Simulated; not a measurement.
Geometry relaxation of Bi$_{2}$Te$_{3}$ (part 2 of 2)

The same run, continued: Bi$_{2}$Te$_{3}$ (R-3m, 5 atoms in the cell); DFT PBE, scalar-relativistic, plane waves, PAW, no spin polarisation; cutoff 420 eV, 8×8×8 k-mesh, Gaussian smearing of 0.05 eV. It belongs to a series of runs on one base structure; here: volume × 1.040.

Geometry of the input (Å; fractional positions):
```
2.2434  1.2952  10.8926
-2.2434  1.2952  10.8926
0.0000  -2.5905  10.8926
Bi 0.3966  0.3966  0.3966
Bi 0.6034  0.6034  0.6034
Te 0.0000  0.0000  0.0000
Te 0.2172  0.2172  0.2172
Te 0.7828  0.7828  0.7828
```

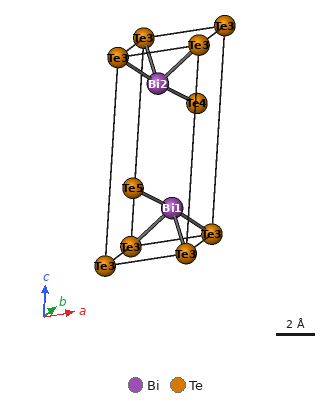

The geometry at step 2 of the log (ball-and-stick view of the reduced cell, seen slightly off an axis; atoms are numbered from 1 in the order of the input).

Log, continued:
```
relax step   4: F+E_penalty+E_count = -45734.16946811 eV  Δ(F+E_penalty+E_count) = -8.070e-4 eV  max|allowed force component| = 1.770e-2 eV/Å  Δτ_max = 0.0085 Å  P = -0.283 GPa  Ω = 189.905 Å³  fix = [volume]  reactions: volume -0.283 GPa  (6 SCF iters, dr2 threshold 5.01e-8 eV, accepted)
iter 1 solved again at ethr=2.50e-7 eV; its pass at ethr=3.10e-3 eV (dr2=1.95e-4 eV) is discarded
SCF iter   1: F=—  HF=-45734.169642 eV  |F-HF|=—  |Δ(HF+E_count)|=         —  Δρ=1.04e-4  dr2=1.85e-4  ethr=2.50e-7  ⟨swp⟩=3.0  Hψ=14558  notcnv=0
preconditioner: auto → Resta (q_TF=auto, 2.352 Å⁻¹)  ε∞=4.0  [insulator: Δε(μ)=0.698 eV  Ē_g=8.215 eV  σ=0.050 eV  W_gap=1.00  n_scr=44 (ndim 8)  ℏωp=14.3 eV  f_vac=0.070  D(μ)=0.00/eV (n_scr^D=0)  ε∞_Penn≈4.0]
SCF iter   2: F=—  HF=-45734.169626 eV  |F-HF|=—  |Δ(HF+E_count)|=   1.57e-5  Δρ=7.05e-5  dr2=3.42e-5  ethr=2.37e-7  ⟨swp⟩=1.6  Hψ=3270  notcnv=0
SCF iter   3: F=—  HF=-45734.169620 eV  |F-HF|=—  |Δ(HF+E_count)|=   5.82e-6  Δρ=3.41e-5  dr2=4.57e-6  ethr=4.38e-8  ⟨swp⟩=1.8  Hψ=3828  notcnv=0
SCF iter   4: F=—  HF=-45734.169543 eV  |F-HF|=—  |Δ(HF+E_count)|=   7.69e-5  Δρ=9.85e-6  dr2=3.30e-7  ethr=5.85e-9  ⟨swp⟩=2.0  Hψ=4133  notcnv=0
SCF iter   5: F=-45734.169543 eV  HF=-45734.169543 eV  |F-HF|=1.30e-8  |Δ(HF+E_count)|=   2.98e-8  Δρ=2.62e-6  dr2=1.63e-8  ethr=2.51e-11  ⟨swp⟩=9.2  Hψ=24211  notcnv=0
SCF 5 converged in 5 iterations: F = -45734.169543 eV  dr2 = 1.63e-8
relax step   5: F+E_penalty+E_count = -45734.16954330 eV  Δ(F+E_penalty+E_count) = -7.519e-5 eV  max|allowed force component| = 1.127e-2 eV/Å  Δτ_max = 0.0032 Å  P = -0.235 GPa  Ω = 189.905 Å³  fix = [volume]  reactions: volume -0.235 GPa  (5 SCF iters, dr2 threshold 1.96e-8 eV, accepted)
iter 1 solved again at ethr=3.47e-8 eV; its pass at ethr=3.10e-3 eV (dr2=2.71e-5 eV) is discarded
SCF iter   1: F=—  HF=-45734.169630 eV  |F-HF|=—  |Δ(HF+E_count)|=         —  Δρ=4.60e-5  dr2=2.63e-5  ethr=3.47e-8  ⟨swp⟩=2.5  Hψ=12904  notcnv=0
preconditioner: auto → Resta (q_TF=auto, 2.352 Å⁻¹)  ε∞=4.0  [insulator: Δε(μ)=0.701 eV  Ē_g=8.215 eV  σ=0.050 eV  W_gap=1.00  n_scr=44 (ndim 8)  ℏωp=14.3 eV  f_vac=0.071  D(μ)=0.00/eV (n_scr^D=0)  ε∞_Penn≈4.0]
SCF iter   2: F=—  HF=-45734.169636 eV  |F-HF|=—  |Δ(HF+E_count)|=   6.50e-6  Δρ=3.57e-5  dr2=5.91e-6  ethr=3.37e-8  ⟨swp⟩=1.5  Hψ=3220  notcnv=0
SCF iter   3: F=—  HF=-45734.169560 eV  |F-HF|=—  |Δ(HF+E_count)|=   7.62e-5  Δρ=1.83e-5  dr2=1.16e-6  ethr=7.58e-9  ⟨swp⟩=1.6  Hψ=3192  notcnv=0
SCF iter   4: F=—  HF=-45734.169560 eV  |F-HF|=—  |Δ(HF+E_count)|=   7.94e-8  Δρ=6.81e-6  dr2=1.28e-7  ethr=1.49e-9  ⟨swp⟩=2.2  Hψ=3877  notcnv=0
SCF iter   5: F=-45734.169560 eV  HF=-45734.169560 eV  |F-HF|=3.34e-9  |Δ(HF+E_count)|=   1.65e-9  Δρ=1.42e-6  dr2=5.98e-9  ethr=1.02e-11  ⟨swp⟩=8.1  Hψ=20957  notcnv=0
SCF 6 converged in 5 iterations: F = -45734.169560 eV  dr2 = 5.98e-9
relax step   6: F+E_penalty+E_count = -45734.16955995 eV  Δ(F+E_penalty+E_count) = -1.665e-5 eV  max|allowed force component| = 8.593e-5 eV/Å  Δτ_max = 0.0018 Å  P = -0.234 GPa  Ω = 189.905 Å³  energy of the carried Pulay correction = -4.806e-18 eV  fix = [volume]  reactions: volume -0.234 GPa  (5 SCF iters, dr2 threshold 7.94e-9 eV, accepted)
Basis set: ecut = 420 eV, 3685 PW (Γ), FFT grids on a1−a2, a2, −a2+a3, exchange–correlation on 60×160×60 points (8 copies of the dense FFT grid, shifted against one another)
Initial wavefunctions: pseudopotential atomic-orbital guess (no wavefunctions were taken with the density)
iter 1 solved again at ethr=4.36e-7 eV; its pass at ethr=3.10e-3 eV (dr2=3.40e-4 eV) is discarded
SCF iter   1: F=—  HF=-45734.168321 eV  |F-HF|=—  |Δ(HF+E_count)|=         —  Δρ=1.47e-4  dr2=1.04e-6  ethr=4.36e-7  ⟨swp⟩=3.6  Hψ=21350  notcnv=0
preconditioner: auto → Resta (q_TF=auto, 2.352 Å⁻¹)  ε∞=4.0  [insulator: Δε(μ)=0.700 eV  Ē_g=8.216 eV  σ=0.050 eV  W_gap=1.00  n_scr=44 (ndim 8)  ℏωp=14.3 eV  f_vac=0.071  D(μ)=0.00/eV (n_scr^D=0)  ε∞_Penn≈4.0]
SCF iter   2: F=—  HF=-45734.169220 eV  |F-HF|=—  |Δ(HF+E_count)|=   8.98e-4  Δρ=7.44e-5  dr2=2.94e-7  ethr=1.33e-9  ⟨swp⟩=2.5  Hψ=5674  notcnv=0
SCF iter   3: F=—  HF=-45734.169552 eV  |F-HF|=—  |Δ(HF+E_count)|=   3.32e-4  Δρ=1.51e-5  dr2=1.70e-7  ethr=3.77e-10  ⟨swp⟩=2.3  Hψ=3966  notcnv=0
SCF iter   4: F=—  HF=-45734.169565 eV  |F-HF|=—  |Δ(HF+E_count)|=   1.35e-5  Δρ=1.81e-6  dr2=4.12e-9  ethr=2.18e-10  ⟨swp⟩=2.1  Hψ=3612  notcnv=0
SCF iter   5: F=—  HF=-45734.169565 eV  |F-HF|=—  |Δ(HF+E_count)|=   1.73e-7  Δρ=3.60e-7  dr2=4.54e-10  ethr=5.29e-12  ⟨swp⟩=2.0  Hψ=4546  notcnv=0
SCF iter   6: F=-45734.169565 eV  HF=-45734.169565 eV  |F-HF|=1.67e-10  |Δ(HF+E_count)|=   2.31e-9  Δρ=1.35e-7  dr2=1.31e-10  ethr=1.00e-12  ⟨swp⟩=8.4  Hψ=17062  notcnv=0
SCF 7 converged in 6 iterations: F = -45734.169565 eV  dr2 = 1.31e-10
relax step   7: F+E_penalty+E_count = -45734.16956533 eV  Δ(F+E_penalty+E_count) = -5.382e-6 eV  max|allowed force component| = 1.046e-4 eV/Å  Δτ_max = 0.0000 Å  P = -0.234 GPa  Ω = 189.905 Å³  fix = [volume]  reactions: volume -0.234 GPa  stress off target by 3.43e-4 GPa on what of the cell is left free  SCF on the basis re-selected at this cell (its energy is not comparable with the rows above)  (6 SCF iters)
basis re-selected at this cell: Δ(F+E_penalty+E_count) = -5.382e-6 eV, ΔP = -0.000 GPa vs the last step (what re-selecting the basis moved, of the pressure what is left beyond the Pulay correction that the steps carried, after the strain that the cell walked since its last selection, with what the two solves' SCF thresholds leave and, on support functions, any second-order correction that the steps lacked; it is no measure of the basis error at this ecutwfc). The dense FFT grid was sized anew with the basis: this SCF ran on 30×80×30 points, the steps before it on 30×75×30, so part of this shift can come from that change (see relax.cell in the input reference). This SCF's stress stands 3.43e-4 GPa from its target on what of the cell is left free (relax.cell.stress_tol is 1.00e-1 GPa) and its largest allowed force component is 1.05e-4 eV/Å (relax.f_tol is 1.00e-2 eV/Å): within both
SCF converged after 6 iterations
Free energy (F): -45734.169565 eV
Harris-Foulkes:  -45734.169565 eV  (|F-HF|=1.67e-10)
Internal energy: -45734.169565 eV  (E = F + TS)
E sigma→0 (E₀):  -45734.169565 eV
Fermi energy:    7.625032 eV
--- Per-component energies (eV) ---
  E_band       = -1106.898303
  E_kinetic    = 1141.147988
  E_local      = -7924.691692  (includes V_loc(G=0)·N_el)
  E_nonlocal   = 191.710237
  E_hartree    = 3898.183500
  E_xc         = -674.750323
  E_vxc        = -599.476184  (∫ρ·V_xc dr)
  E_paw        = -35312.672823  (= ΣΔE_a)
  E_vpaw       = -1711.954806  (= ΣTr[D̂ρ^β])
  E_aug_tail   = -0.001398  (compensation charges beyond the density's cutoff)
  E_ewald      = -7053.095053
  E_smearing   = -0.000000  (= −TS)
  E_closure    = -0.000000  (closes the sum)
  Σ components = -45734.169565   (vs F -45734.169565, Δ=0.00e0)
--- Forces (eV/Å), atoms counted from 1 ---
  atom   1  Bi     0.00000000     0.00000000     0.00007999
  atom   2  Bi    -0.00000000    -0.00000000    -0.00007999
  atom   3  Te     0.00000000     0.00000000     0.00000000
  atom   4  Te     0.00000000     0.00000000     0.00010457
  atom   5  Te    -0.00000000    -0.00000000    -0.00010457
  max |Σ_I F_I| component: 1.36e-20 eV/Å
--- Stress (GPa, compression-positive) ---
       -0.234012       0.000000       0.000000
        0.000000      -0.234012      -0.000000
        0.000000      -0.000000      -0.234527
  P = ⅓ Tr σ = -0.2342 GPa (-2.342 kbar)
--- Band table (eV; the first three rows and the last of 65) ---
  k-point 0: bands = ["-28.8390", "-28.8390", "-28.8389", "-28.8389", "-28.8234", "-28.8234", "-28.8231", "-28.8231", "-28.8167", "-28.8165", "-28.7037", "-28.6967", "-28.6967", "-28.6668", "-28.6668", "-15.5077", "-15.5077", "-15.5064", "-15.5064", "-15.5011", "-15.5001", "-15.4975", "-15.4975", "-15.4965", "-15.4965", "-5.2973", "-4.7938", "-3.2382", "-1.3475", "-0.5203", "5.6810", "5.7947", "6.0279", "6.0279", "6.2064", "6.2064", "6.8334", "6.8334", "7.2293", "7.9720", "8.6043", "8.6043", "9.4625", "9.6599", "9.6599", "12.6414", "13.5352"]
  k-point 1: bands = ["-28.8390", "-28.8389", "-28.8388", "-28.8388", "-28.8235", "-28.8234", "-28.8231", "-28.8231", "-28.8166", "-28.8165", "-28.7036", "-28.6967", "-28.6967", "-28.6667", "-28.6666", "-15.5086", "-15.5072", "-15.5062", "-15.5049", "-15.5003", "-15.4993", "-15.4983", "-15.4977", "-15.4971", "-15.4963", "-5.1693", "-4.6777", "-3.1643", "-1.4205", "-0.6956", "4.9304", "5.1551", "5.6402", "5.7373", "6.0914", "6.4169", "6.7143", "6.8240", "6.9939", "8.5628", "8.9360", "9.0124", "9.4281", "9.7831", "10.1336", "12.5048", "12.9643"]
  k-point 2: bands = ["-28.8390", "-28.8389", "-28.8385", "-28.8385", "-28.8235", "-28.8235", "-28.8232", "-28.8230", "-28.8164", "-28.8163", "-28.7035", "-28.6969", "-28.6967", "-28.6667", "-28.6663", "-15.5114", "-15.5098", "-15.5035", "-15.5020", "-15.5009", "-15.4992", "-15.4973", "-15.4970", "-15.4960", "-15.4957", "-4.7953", "-4.3486", "-2.9805", "-1.7024", "-1.1716", "3.9362", "4.5968", "4.8549", "5.1294", "5.6380", "5.9899", "6.5517", "6.8151", "7.0117", "8.5929", "9.2318", "9.2684", "10.0881", "10.2754", "11.1862", "11.7401", "13.2575"]
  k-point 64: bands = ["-28.8390", "-28.8390", "-28.8389", "-28.8389", "-28.8234", "-28.8234", "-28.8231", "-28.8231", "-28.8167", "-28.8166", "-28.7037", "-28.6967", "-28.6967", "-28.6668", "-28.6668", "-15.5077", "-15.5077", "-15.5064", "-15.5064", "-15.5011", "-15.5001", "-15.4975", "-15.4975", "-15.4965", "-15.4965", "-5.2675", "-4.8555", "-3.1278", "-1.5834", "-0.3381", "5.3216", "6.0034", "6.0034", "6.2386", "6.2655", "6.2655", "6.7717", "6.7717", "7.0155", "8.1444", "8.7297", "8.7297", "9.3705", "9.5316", "9.5316", "12.7620", "13.5201"]
--- Relaxed structure (6 steps of the walk, 6 accepted, 1 SCFs on fresh bases) ---
  F+E_penalty+E_count = -45734.16956533 eV   max|allowed force component| = 1.046e-4 eV/Å   (the final SCF, on the basis selected at the relaxed cell)
  cell:  # Å, volume = 189.9051 Å³
    - [2.225338256485655, 1.2847996414369034, 11.070160031782702]
    - [-2.225338256485655, 1.2847996414369034, 11.070160031782702]
    - [1.0096071436800305e-33, -2.5695992828229923, 11.070160031788602]
  atoms:
    - { symbol: Bi, position: [0.3953581929983631, 0.3953581929983631, 0.3953581929983631] }
    - { symbol: Bi, position: [0.604641807001637, 0.604641807001637, 0.6046418070016372] }
    - { symbol: Te, position: [-1.240872987747409e-19, -1.240872987747409e-19, -1.2408729877707513e-19] }
    - { symbol: Te, position: [0.2196084304344099, 0.2196084304344099, 0.21960843043440992] }
    - { symbol: Te, position: [0.7803915695655899, 0.7803915695655899, 0.78039156956559] }
```

Trajectory as extended XYZ (Å, eV, eV/Å), 7 frames, from step=1 to step=7:
```
5
Lattice="2.2434 1.2952 10.8926 -2.2434 1.2952 10.8926 0.0000 -2.5905 10.8926" Properties=species:S:1:pos:R:3:forces:R:3 step=1 energy=-45734.15987 pressure_GPa=-1.01
Bi    0.0000    0.0000   12.9609    0.0000   0.0000   0.0474
Bi    0.0000    0.0000   19.7171    0.0000   0.0000  -0.0474
Te    0.0000    0.0000    0.0000    0.0000   0.0000   0.0000
Te    0.0000    0.0000    7.0980    0.0000   0.0000   0.1369
Te    0.0000    0.0000   25.5799    0.0000   0.0000  -0.1369
5
Lattice="2.2380 1.2921 10.9457 -2.2380 1.2921 10.9457 0.0000 -2.5842 10.9457" Properties=species:S:1:pos:R:3:forces:R:3 step=2 energy=-45734.16371 pressure_GPa=-0.04
Bi    0.0000    0.0000   12.9748    0.0000   0.0000  -0.0267
Bi    0.0000    0.0000   19.8623    0.0000   0.0000   0.0267
Te    0.0000    0.0000    0.0000    0.0000   0.0000   0.0000
Te    0.0000    0.0000    7.2301    0.0000   0.0000  -0.1095
Te    0.0000    0.0000   25.6070    0.0000   0.0000   0.1095
5
Lattice="2.2337 1.2896 10.9877 -2.2337 1.2896 10.9877 0.0000 -2.5792 10.9877" Properties=species:S:1:pos:R:3:forces:R:3 step=3 energy=-45734.16866 pressure_GPa=-0.36
Bi    0.0000    0.0000   13.0402    0.0000   0.0000  -0.0016
Bi    0.0000    0.0000   19.9230    0.0000   0.0000   0.0016
Te    0.0000    0.0000    0.0000    0.0000   0.0000   0.0000
Te    0.0000    0.0000    7.2265    0.0000   0.0000  -0.0046
Te    0.0000    0.0000   25.7366    0.0000   0.0000   0.0046
5
Lattice="2.2273 1.2860 11.0503 -2.2273 1.2860 11.0503 0.0000 -2.5719 11.0503" Properties=species:S:1:pos:R:3:forces:R:3 step=4 energy=-45734.16947 pressure_GPa=-0.28
Bi    0.0000    0.0000   13.1067    0.0000   0.0000   0.0177
Bi    0.0000    0.0000   20.0443    0.0000   0.0000  -0.0177
Te    0.0000    0.0000    0.0000    0.0000   0.0000   0.0000
Te    0.0000    0.0000    7.2763    0.0000   0.0000   0.0119
Te    0.0000    0.0000   25.8746    0.0000   0.0000  -0.0119
5
Lattice="2.2254 1.2849 11.0691 -2.2254 1.2849 11.0691 0.0000 -2.5697 11.0691" Properties=species:S:1:pos:R:3:forces:R:3 step=5 energy=-45734.16954 pressure_GPa=-0.23
Bi    0.0000    0.0000   13.1307    0.0000   0.0000  -0.0113
Bi    0.0000    0.0000   20.0768    0.0000   0.0000   0.0113
Te    0.0000    0.0000    0.0000    0.0000   0.0000   0.0000
Te    0.0000    0.0000    7.2919    0.0000   0.0000  -0.0056
Te    0.0000    0.0000   25.9155    0.0000   0.0000   0.0056
5
Lattice="2.2253 1.2848 11.0702 -2.2253 1.2848 11.0702 0.0000 -2.5696 11.0702" Properties=species:S:1:pos:R:3:forces:R:3 step=6 energy=-45734.16956 pressure_GPa=-0.23
Bi    0.0000    0.0000   13.1300    0.0000   0.0000   0.0001
Bi    0.0000    0.0000   20.0804    0.0000   0.0000  -0.0001
Te    0.0000    0.0000    0.0000    0.0000   0.0000   0.0000
Te    0.0000    0.0000    7.2933    0.0000   0.0000   0.0001
Te    0.0000    0.0000   25.9172    0.0000   0.0000  -0.0001
5
Lattice="2.2253 1.2848 11.0702 -2.2253 1.2848 11.0702 0.0000 -2.5696 11.0702" Properties=species:S:1:pos:R:3:forces:R:3 step=7 energy=-45734.16956 pressure_GPa=-0.23
Bi    0.0000    0.0000   13.1300    0.0000   0.0000   0.0001
Bi    0.0000    0.0000   20.0804    0.0000   0.0000  -0.0001
Te    0.0000    0.0000    0.0000    0.0000   0.0000   0.0000
Te    0.0000    0.0000    7.2933    0.0000   0.0000   0.0001
Te    0.0000    0.0000   25.9172    0.0000   0.0000  -0.0001
```

Summary:

| quantity | value |
| --- | --- |
| outcome | converged |
| space group (tolerance 0.01 Å) | R-3m (166) |
| electrons treated | 78 |
| free energy | −45734.1696 eV |
| Fermi energy | 7.625 eV |
| gap on the k-point mesh | 0.70 eV |
| pressure | −0.23 GPa |
| final volume | 189.91 Å³ |
| largest force (length of the vector) at the end | under 0.001 eV/Å |
| final cell | a = 11.364 Å, b = 11.364 Å, c = 11.364 Å, α = 22.58°, β = 22.58°, γ = 22.58° |
| hardware | 4 threads of Arm Neoverse V2, 24 GiB of memory available, shared host |
| wall time | 65 s (CPU time 4.2 min) |
| peak memory | 0.83 GiB |

Spin–orbit coupling is left out, which matters for Bi.
